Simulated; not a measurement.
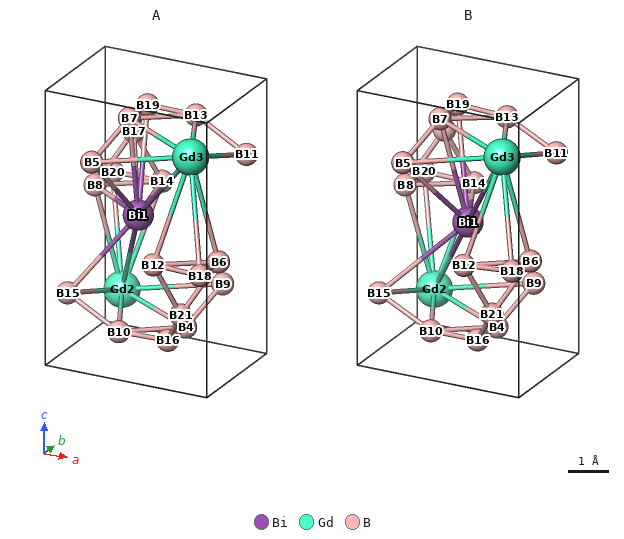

Two geometries of a defect cell of composition Gd2BiB18, drawn at one scale. One is the start of a relaxation, the other its converged end. Style: ball-and-stick. Shown: the cell of the calculation (origin shifted), slightly off an axis.

All numbers below come from DFT PBE, scalar-relativistic, plane waves, PAW. Settings: plane-wave cutoff 420 eV; k-point mesh 4 × 4 × 3; occupations gaussian; smearing width 0.05 eV; collinear spin; atoms relaxed in a fixed cell; force threshold 0.03 eV/Å; at most 40 steps.

Question: Which one is relaxed?

Answer: Structure A is the relaxed one. Atoms near the defect were shaken at random by about 0.03 Å in each direction, so part of the fall in energy undoes that. The largest move is that of Bi1, 0.49 Å roughly along [−3 −1 1]. By element the largest moves are Bi 0.49 Å, B 0.11 Å, Gd 0.02 Å. The cell doesn't change. Near-neighbour distances that change, for instance: Bi1–Gd3 4.095 → 3.616 Å, Bi1–Gd2 4.131 → 4.601 Å, Bi1–B8 3.077 → 2.674 Å, Bi1–B6 3.026 → 2.635 Å. Bond angles that change, for instance: Gd2–Bi1–Gd3 179.2° → 166.2°, Gd2–Bi1–Gd3 90.2° → 98.4°, Gd3–Bi1–Gd3 90.3° → 95.2°. After 6 accepted moves (8 points after the start) the energy has fallen by 0.471 eV per cell of the calculation. Largest force component: 2.6 eV/Å at the start, 0.011 eV/Å at the end. The line search rejected the trial step at point 4 of the run, counted from 0. 1 step only repeated the SCF at the same geometry. The run took 2.8 min on 8 threads of Arm Neoverse V2, on a shared host, peak memory 1.4 GiB.

Limits of the set-up: the periodic images lie only 5.8 Å apart, so the values are limited by the cell's size.
